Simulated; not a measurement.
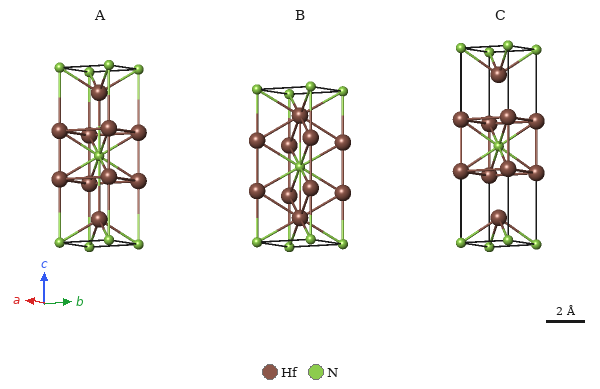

3 geometries from one relaxation of solid Hf2N (built on the MoSi2 (C11b)_139 type) (coarse preliminary run), in shuffled order. The picture is a ball-and-stick view of the conventional cell (2 times the calculation's cell), seen from a free direction. Lengths and directions refer to the drawn axes.

Case: MoSi2 (C11b) type (I4/mmm, No. 139).

Method: DFT r2SCAN, scalar-relativistic, plane waves, PAW. Settings: plane-wave cutoff 500 eV; k-point mesh 8 × 8 × 8; occupations gaussian; smearing width 0.1 eV; no spin polarisation; cell and atoms relaxed; force threshold 0.04 eV/Å; at most 70 steps.

### Order the frames from highest to lowest energy.

B, A, C. They are steps 0, 3, 11, at +1004 meV per atom, +177 meV per atom relative to the last. Over 9 accepted moves (11 points after the start) the energy falls by 1004 meV per atom. The largest force component goes from 3.9 to 0.0013 eV/Å. The pressure goes from 6.60 to 0.05 GPa. The SCF was repeated twice at an unchanged geometry on a basis and grid sized afresh for the cell, which shifted the energy by 6.1 meV per atom at most. The largest moves relative to the cell, 0.33 Å, are those of Hf atoms. N stays in place. The drawn cell changes as follows: a = b 3.323 → 2.917 Å (−12.2 %), c 8.151 → 10.387 Å (+27.4 %); the volume changes by −1.8 %. Some distances before and after: Hf–N 2.730 → 3.814 Å, Hf–Hf 2.728 → 3.190 Å, Hf–Hf 3.323 → 2.917 Å, Hf–N 2.707 → 2.481 Å. Near contacts open: Hf–N (2.73 → 3.81 Å). Bond angles that change, for instance: N–Hf–N 120.4° → 112.4°, Hf–Hf–N 60.2° → 56.2°, N–Hf–N 75.7° → 72.0°. The space group stays I4/mmm (No. 139).

The r2SCAN cell relaxation behind this (3 atoms in its input) took 74 s of wall time on one thread of Intel Xeon 6975P-C (Granite Rapids), with a peak memory of 0.57 GiB. The command was `dft run input.yaml --threads 1 --pin off --max-ram 3072MiB --backend cpu --events-out ev --progress --plain --runs-dir out`. The host was shared with other jobs. The program was a development build.
